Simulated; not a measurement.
System: NaH.

Computed with an electronic-structure code: relaxed lattice of one prototype by several density functionals, zero stress, symmetry kept, spin-unpolarised plane waves.

- prototype: NiAs
- atoms in cell: 4
- periodic directions: 3

Describe the result: the volume per atom by functional. The cases: PBEsol; LDA; HSE06; r2SCAN; PBE.

The least value, 13.031 Å³, is that of LDA, and the largest, 14.257 Å³, that of PBE.

```csv
functional,volume per atom (Å³),lattice constant a (Å),lattice constant c (Å)
PBEsol,13.894,3.314,5.842
LDA,13.031,3.244,5.720
HSE06,14.008,3.326,5.850
r2SCAN,13.908,3.319,5.831
PBE,14.257,3.345,5.885
```

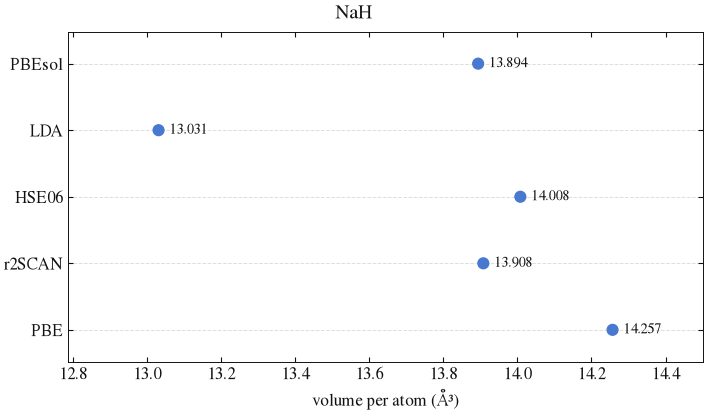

Time and hardware: 5 timed runs behind this (inputs of 4 atoms) needed 5.4 to 91 s of wall time each (median 16 s), on 2 threads (processor not recorded). The program was a development build.
